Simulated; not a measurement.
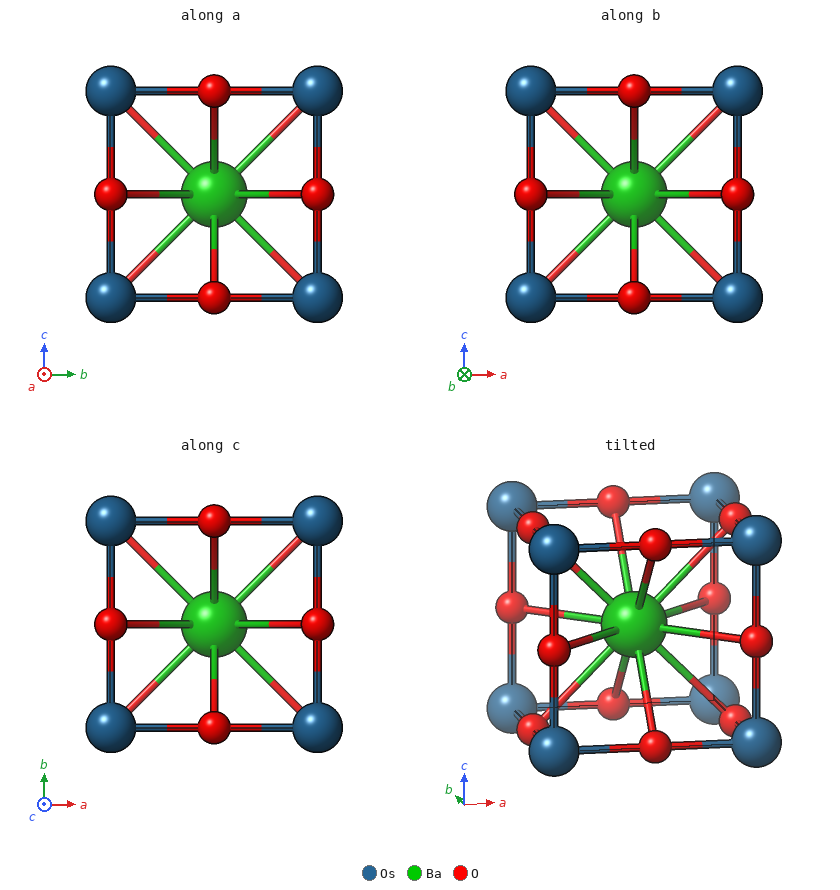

A ball-and-stick rendering, viewed along the a axis, along the b axis, along the c axis and slightly off an axis. Lines trace the edges of the conventional unit cell.

Lattice parameters: a = 4.082 Å, b = 4.082 Å, c = 4.082 Å, α = 90.00°, β = 90.00°, γ = 90.00°. Put a along x and b in the xy plane.

Give the atomic positions as a POSCAR file.

Answer.
```
Os Ba O
1.0
     4.082    0.000    0.000
     0.000    4.082    0.000
     0.000    0.000    4.082
Os Ba O
1 1 3
Direct
  0.0000 0.0000 0.0000
  0.5000 0.5000 0.5000
  0.5000 0.0000 0.0000
  0.0000 0.5000 0.0000
  0.0000 0.0000 0.5000
```

The geometry is that of a generated cell, made by putting these elements into a known structure type (the compound may or may not exist in this form), without relaxation. A calculation with the program used it as input.

At this level of theory the cell isn't at rest (stretched, at -5 GPa), so its distances can differ from those at equilibrium, the more so the softer the solid.

Timing: the run behind this (5 atoms in its input) took 35 s on one thread (processor not recorded). The program was a development build.
